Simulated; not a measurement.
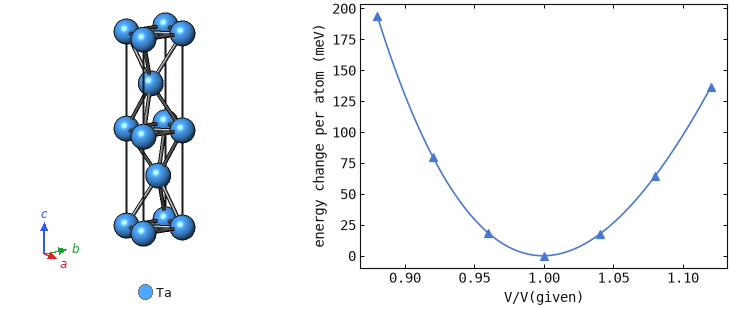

The picture above shows the energy change per atom against V/V(given) for Ta, space group P6_3/mmc (No. 194). The conventional cell is drawn beside the plot.

Starting cell:
```xyz
4
Lattice="2.9382 0.0000 0.0000 -1.4691 2.5446 0.0000 0.0000 0.0000 10.0568" Properties=species:S:1:pos:R:3 pbc="T T T"
Ta   -1.4691    2.5446   10.0568
Ta   -1.4691    2.5446    5.0284
Ta    0.0000    1.6964    2.5142
Ta    1.4691    0.8482    7.5426
```

How it was computed, with an electronic-structure code: plane-wave DFT, scalar-relativistic PAW made under PBE with cores redone for the functional, no dispersion; the given relaxed cell is scaled uniformly, energy at zero smearing counts from the unscaled cell, pressure at the given Fermi-Dirac smearing is positive in compression. Level: PBE, no spin polarisation.

- wave cutoff: 420 eV
- smearing width: 0.1 eV
- k mesh: 14×14×4

V(given) is 18.80 Å³/atom.

From this curve and the settings, what does the calculation give for the pressure at the same points?

The pressure falls from 30.68 GPa at V/V(given) 0.88 to −17.35 GPa at 1.12, and changes sign near 1.00.

| V/V(given) | pressure (GPa) |
| --- | --- |
| 0.88 | 30.68 |
| 0.92 | 18.49 |
| 0.96 | 8.39 |
| 1.00 | 0.02 |
| 1.04 | −6.90 |
| 1.08 | −12.63 |
| 1.12 | −17.35 |

Time and hardware: 7 timed runs behind this (PBE equation of state; inputs of 4 atoms) needed 6.9 to 11 s of wall time each (median 10 s), on one thread of Intel Xeon Platinum 8259CL (Skylake/Cascade Lake). Launch command: `dft run input.yaml --threads 1 --pin off --max-ram 3584MiB --backend cpu --events-out ev --progress --plain --runs-dir out`. The hosts were shared, and the program was a development build.
